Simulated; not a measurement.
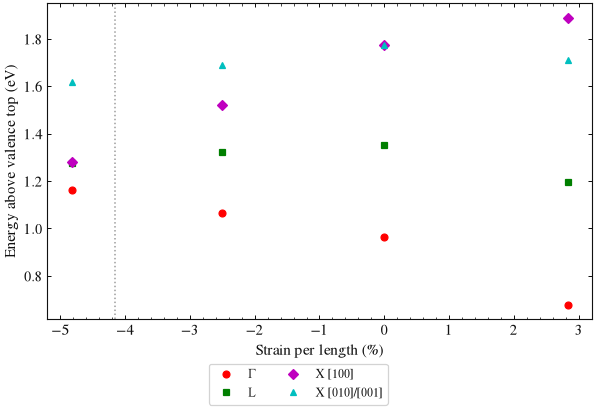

Lowest conduction level at each named k point, counted from the valence-band top at Γ. One run is left out (dotted line).

System: zincblende GaAs, space group F-43m (No. 216), 2 atoms in the primitive cell, relaxed with r2SCAN; unstrained, cubic a = 5.666 Å. The cell is strained along x with the other two lengths held; symmetry fixes the atoms. Points keep the names of the unstrained cell; those that the strain makes unlike carry their directions on the cubic axes x, y, z. Method: r2SCAN, built-in PAW set, no spin polarisation, no spin-orbit coupling, 8×8×8 k mesh, 500 eV cutoff.

| strain | Γ (eV) | L (eV) | X [100] (eV) | X [010]/[001] (eV) |
| --- | --- | --- | --- | --- |
| −4.82 % | 1.16 | 1.28 | 1.28 | 1.62 |
| −2.5 % | 1.06 | 1.32 | 1.52 | 1.69 |
| 0 % | 0.96 | 1.35 | 1.78 | 1.78 |
| +2.83 % | 0.68 | 1.20 | 1.89 | 1.71 |

### Estimate the values at −4.15 %.

Fits through the other points give 1.14 eV at Γ, 1.30 eV at L, 1.36 eV at X [100] and 1.65 eV at X [010]/[001] (parabolas). The run itself gives 1.13, 1.29, 1.35 and 1.64 eV, within 0.01 eV of the estimates.

### How does the strain split the X points of the conduction band?

Unstrained, the X points are equivalent. At −4.82 % the lowest conduction level is 1.28 eV at X [100] and 1.62 eV at X [010]/[001] above the valence top, a splitting of 0.34 eV, or 71 meV for each 1 % of strain on average.

The strain splits the threefold valence top at Γ, and levels count from its highest part. Spin-orbit coupling is left out, which matters for As. The PAW data sets were made with another functional. LDA, GGA and most meta-GGA functionals understate gaps.

Run times: 5 timed runs behind this (r2SCAN single point; inputs of 2 atoms) needed 2.8 to 16 s of wall time each (median 4.3 s), on 2 to 4 threads of Arm Neoverse V1 (where recorded). Launch command of the longest: `dft run input.yaml --threads 2 --pin off --max-ram 2211MiB --backend cpu --events-out ev --progress --plain --runs-dir out`. Some hosts were shared, so the times are rough. The program was a development build.
